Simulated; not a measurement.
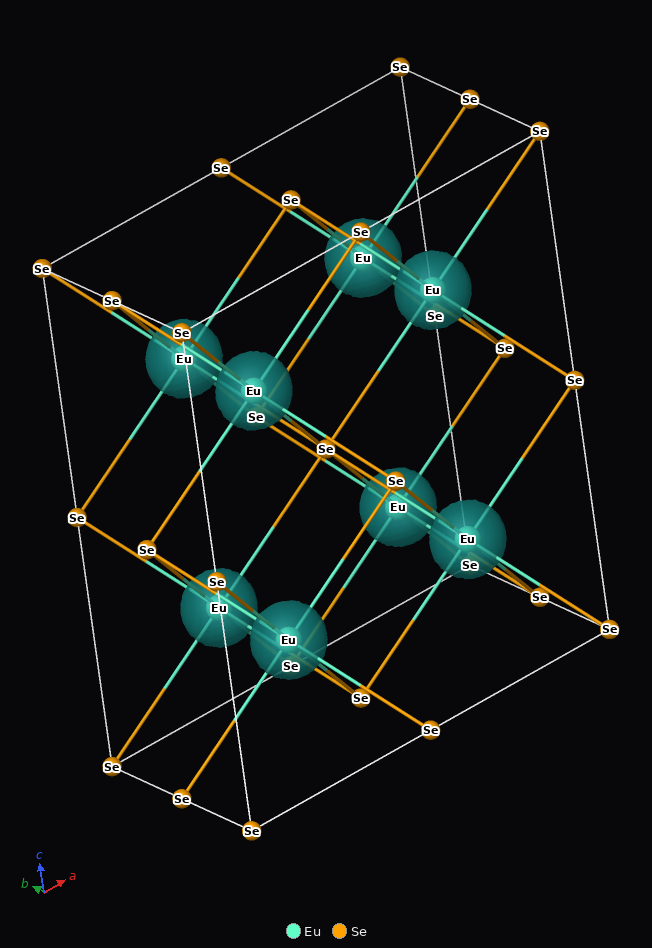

The picture shows: EuSe (cell charge +1, with a compensating background) (cell with a defect). Isosurface of the spin density at +1.5 e/Å³ (teal), seen slightly off an axis. Sticks mark near contacts.

Built by placing these elements on a known structure type; Hubbard U of 6 eV on Eu f only; spin-polarised.

The calculation used an electronic-structure code, DFT PBE+U, scalar-relativistic, plane waves, PAW.

In a PAW calculation such maps are meaningful between the atoms, not at the nuclei.

```
Eu Se
1.0
     0.00000    6.22656   -6.22656
     6.22656    6.22656    0.00000
     6.22656    0.00000   -6.22656
Eu Se
8 8
Direct
  0.25000 0.75000 0.25000
  0.25000 0.25000 0.25000
  0.75000 0.75000 0.25000
  0.75000 0.25000 0.25000
  0.25000 0.75000 0.75000
  0.25000 0.25000 0.75000
  0.75000 0.75000 0.75000
  0.75000 0.25000 0.75000
  0.50000 0.50000 0.00000
  0.50000 0.00000 0.00000
  0.00000 0.50000 0.00000
  0.00000 0.00000 0.00000
  0.50000 0.50000 0.50000
  0.50000 0.00000 0.50000
  0.00000 0.50000 0.50000
  0.00000 0.00000 0.50000
```

Q: Where is the spin, and how is it ordered?

A: The largest spin moments sit on Eu: +6.9 μB (×8) in one cell of 16 atoms, with smaller moments on other sites: Se (up to −0.12 μB): parallel moments (a ferromagnetic arrangement) in this solution. The cell of the calculation (16 atoms) carries 55.0 μB of net spin moment.

Timing: the PBE+U single point behind this (16 atoms in its input) took 13 s of wall time on 8 threads of Arm Neoverse V2, with a peak memory of 2.4 GiB. Launch command: `dft run input.yaml --threads 8 --pin off --max-ram 14336MiB --backend cpu --events-out ev --progress --plain --runs-dir out`. The host was shared, so the time is rough. The program was a development build.
